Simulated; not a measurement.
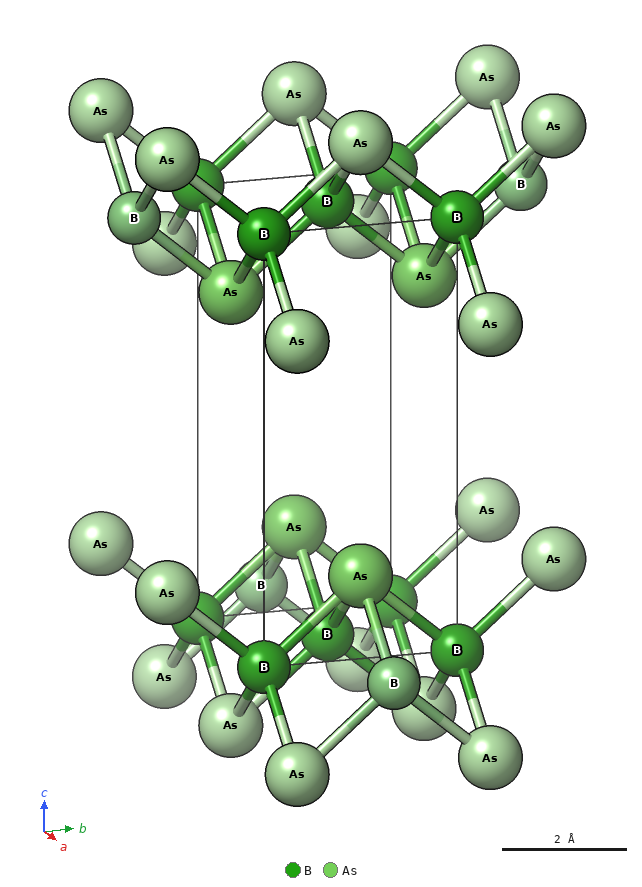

Shown here is a ball-and-stick view of the crystal, taken slightly off an axis. The frame is the conventional unit cell; atoms at its boundary are shown with their periodic copies. The first bonded neighbours in the surrounding cells are also shown, in fainter colours. Cell: a = 3.32 Å, b = 3.32 Å, c = 7.28 Å, α = 90.00°, β = 90.00°, γ = 90.00°.

Source of the structure: a structure type filled with these elements by a generator (whether the compound takes this form wasn't checked). Earlier steps of the study may have refined or changed the cell and positions. It was run through an electronic-structure code as a DFT input.

What can be read from this drawing?

The formula is BAs. Its lattice is primitive tetragonal, its space group P4/nmm (No. 129). There are 4 atoms in the cell: 2 B, 2 As. The B atoms are each bonded to four As in a distorted tetrahedral arrangement at about 2.2 Å. Each As atom has four B at about 2.2 Å around it. The contacts within bonding distance build BAs layers parallel to (001).

The calculation used an electronic-structure code, DFT PBE, scalar-relativistic, plane waves, PAW, with a kinetic-energy cutoff of 420 eV, Brillouin-zone sampling on a 14×14×8 mesh, Gaussian smearing of 0.1 eV, no spin polarisation.

Does it come out as a metal, or with a gap?

No gap: in this calculation bands cross the Fermi level.

How charged are the atoms, by the Bader scheme?

B +0.04 e; As -0.04 e.

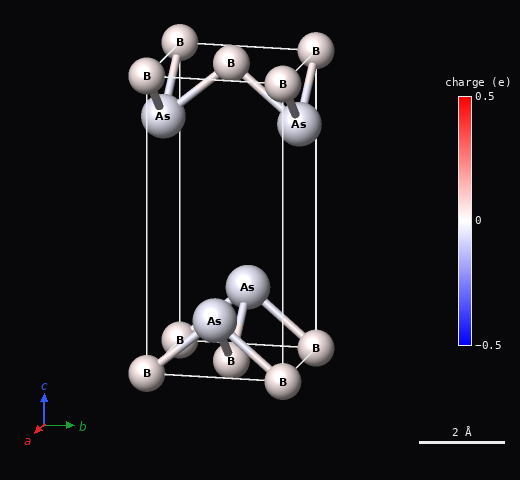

The atoms coloured by those charges. The run's cell of 4 atoms is drawn.

Has the structure come to rest?

Yes. All forces vanish to within 0.01 eV/Å. The pressure is 0.0 GPa, close to zero.

Timing: the PBE single point behind this (4 atoms in its input) needed 86 s (wall time) on one thread of Arm Neoverse V1, with a peak memory of 0.63 GiB. Launch command: `dft run input.yaml --threads 1 --pin off --max-ram 2048MiB --backend cpu --events-out ev --progress --plain --runs-dir out`. The host was shared, so the time is rough. The program was a development build.
